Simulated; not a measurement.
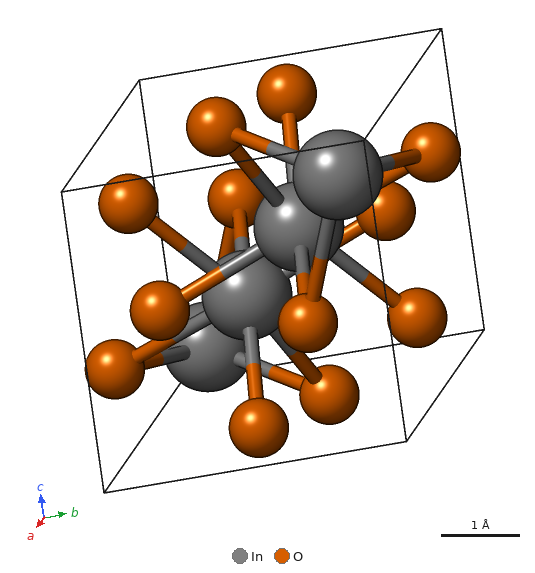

A ball-and-stick rendering, viewed slightly off an axis. One simulation cell is framed, with atoms on its boundary repeated.

The program read this input:
```yaml
crystal:
  lattice:
    - [2.7562478014, 1.5913204101, 4.8455149935]
    - [-2.7562478014, 1.5913204101, 4.8455149935]
    - [0.0, -3.1826408202, 4.8455149935]
  atoms:
    - { symbol: In, position: [0.8574531903, 0.8574531903, 0.8574531903] }
    - { symbol: In, position: [0.3574531903, 0.3574531903, 0.3574531903] }
    - { symbol: In, position: [0.1425468097, 0.1425468097, 0.1425468097] }
    - { symbol: In, position: [0.6425468097, 0.6425468097, 0.6425468097] }
    - { symbol: O, position: [0.45413023, 0.04586977, 0.75] }
    - { symbol: O, position: [0.04586977, 0.75, 0.45413023] }
    - { symbol: O, position: [0.54586977, 0.95413023, 0.25] }
    - { symbol: O, position: [0.25, 0.54586977, 0.95413023] }
    - { symbol: O, position: [0.95413023, 0.25, 0.54586977] }
    - { symbol: O, position: [0.75, 0.45413023, 0.04586977] }
kpoints:
  mp_grid: { grid: [6, 6, 6] }
hamiltonian:
  xc: pbesol
scf:
  occupations: { method: fixed }
phonons:
  method: dfpt
  dielectric: true
  qpoints: [[0, 0, 0]]
  rigid_motions: translations
```
Run as:
```sh
dft run input.yaml --threads 4 --pin off --max-ram 7372MiB --backend cpu --events-out ev --progress --plain --runs-dir out
```

All computed values are from DFT, PBEsol, plane waves, PAW. Settings: plane waves up to 420 eV, k-points on a 6×6×6 grid, no spin polarisation.

Is it conducting or gapped at this level?

Answer. A semiconductor at this level, with a gap of 1.12 eV, indirect; the smallest direct gap is 1.17 eV.

What value of the electronic dielectric constant results?

Answer. ε∞ averages 5.2.

Origin of the cell: a structure type filled with these elements by a generator (whether the compound takes this form wasn't checked). Earlier steps of the study may have refined or changed the cell and positions. A calculation with the program used it as input.

Timing: the PBEsol phonon run behind this needed 5.3 min (wall time) on 4 threads of Arm Neoverse V2, with a peak memory of 3.4 GiB. The host was shared with other jobs. The program was a development build.
